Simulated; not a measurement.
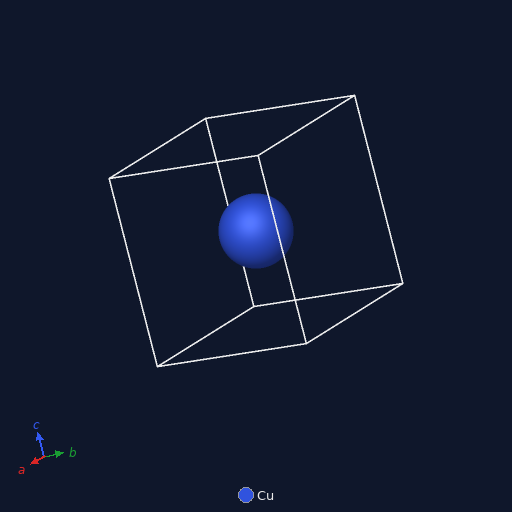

System: Cu, space group Fm-3m (No. 225). The picture shows the cell.

Input of the run:
```
crystal:
  lattice:
    - [0.0, 1.8151299674, 1.8151299674]
    - [1.8151299674, 0.0, 1.8151299674]
    - [1.8151299674, 1.8151299674, 0.0]
  atoms:
    - { symbol: Cu, position: [0.5, 0.5, 0.5] }
basis:
  ecutwfc: 420
kpoints:
  mp_grid: { grid: [28, 28, 28] }
hamiltonian:
  xc: pbe
scf:
  occupations: { method: fermi_dirac, width: 0.15 }
output:
  forces: true
  stress: true
  eigenvalues: true
elastic:
  mode: relaxed_ion
  amplitude: 0.005
```

Run as:
```bash
dft run input.yaml --threads 1 --pin off --max-ram 2560MiB --backend cpu --events-out ev --progress --plain --runs-dir out
```

Calculation: elastic stress-strain coefficients at zero temperature from small strains of the given cell, Voigt order xx yy zz yz xz xy, Cartesian axes of the cell vectors; plane waves with PAW datasets, Γ-centred k mesh. Level: PBE, no spin polarisation.

- wave cutoff: 420 eV
- k mesh: 28×28×28
- occupations: Fermi–Dirac
- smearing width: 0.15 eV
- ions: relaxed
- strain amplitude: 0.005

Describe the result: the Young's modulus as a surface whose radius and colour give its value in each direction.

Over all directions E runs from 77 to 201 GPa, a ratio of 2.6, a strong anisotropy. E is 77 GPa along x, y and z alike, and 201 GPa along the body diagonal x + y + z. The Hill averages are K = 141 GPa and G = 52 GPa, Poisson's ratio 0.34; K/G = 2.72, above Pugh's empirical 1.75, a sign of ductile behaviour in a metal.

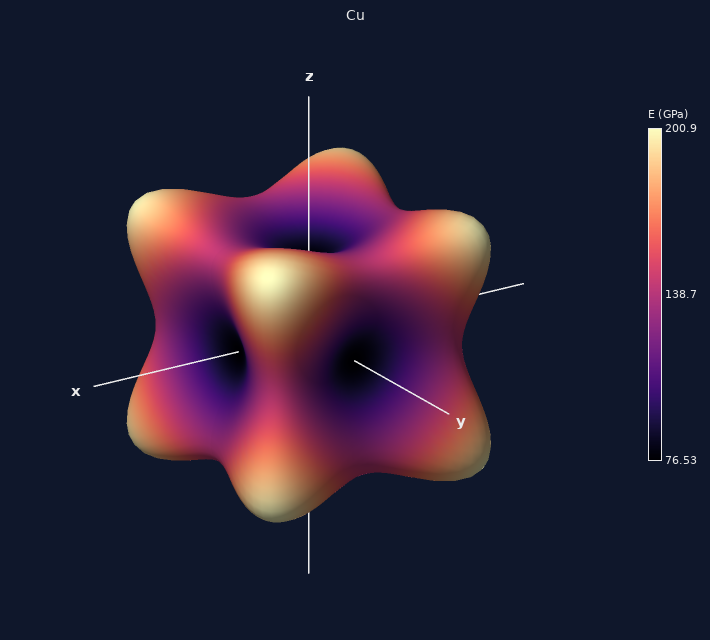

Keep in mind: metal sensitive to the k mesh.

Time and hardware: the PBE elastic-constant run behind this took 2.7 min on one thread of Arm Neoverse V2, with a peak memory of 0.81 GiB. The host was shared, and the program was a development build.
